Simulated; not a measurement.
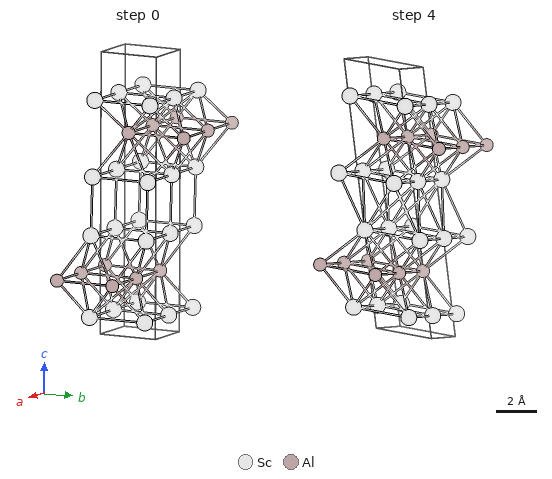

The structure of crystalline Sc₂Al (a generated structure, set up in P1) (coarse preliminary run) before (left) and after (right) a relaxation, at one scale.

A ball-and-stick model of the cell of the calculation, repeated 3 × 2 × 1 with one cell outlined, seen slightly off an axis.

Method: DFT PBE, scalar-relativistic, plane waves, PAW. (plane-wave cutoff 420 eV; k-point mesh 8 × 8 × 2; occupations gaussian; smearing width 0.2 eV; no spin polarisation; cell and atoms relaxed; force threshold 0.025 eV/Å; at most 60 steps)

What changed between the two?

Answer. The run was cut off at its time limit before the relaxation converged, so the last structure is only a point on the way. Over 4 geometry steps the energy falls by 301 meV per atom. The largest force component goes from 2.1 to 0.37 eV/Å. The pressure goes from 0.79 to 0.69 GPa. A Sc atom moves most relative to the cell: 0.60 Å along [−1 1 0]. Largest moves by element: Sc 0.60 Å, Al 0.28 Å. Cell: a 3.078 → 3.079 Å (0.0 %), b 3.073 → 3.083 Å (+0.3 %), c 14.464 → 14.029 Å (−3.0 %), α 91.9° → 101.6°, β 90.5° → 79.2°, γ 89.3° → 90.1°. Volume −6.3 %. Some distances before and after: Sc–Sc 5.254 → 3.698 Å, Sc–Sc 5.216 → 3.695 Å, Sc–Sc 4.390 → 3.417 Å, Sc–Sc 4.286 → 3.475 Å. New near contacts form: Sc–Sc (4.39 → 3.42 Å). The space group stays P1 (No. 1).

Time and hardware: the PBE cell relaxation behind this (6 atoms in its input) was stopped at its time limit after 1.7 min of wall time on one thread of Intel Xeon Platinum 8488C (Sapphire Rapids), with a peak memory of 0.57 GiB. Launch command: `dft run input.yaml --threads 1 --pin off --max-ram 2560MiB --backend cpu --events-out ev --progress --plain --runs-dir out`. The host was shared, so the time is rough. The program was a development build.
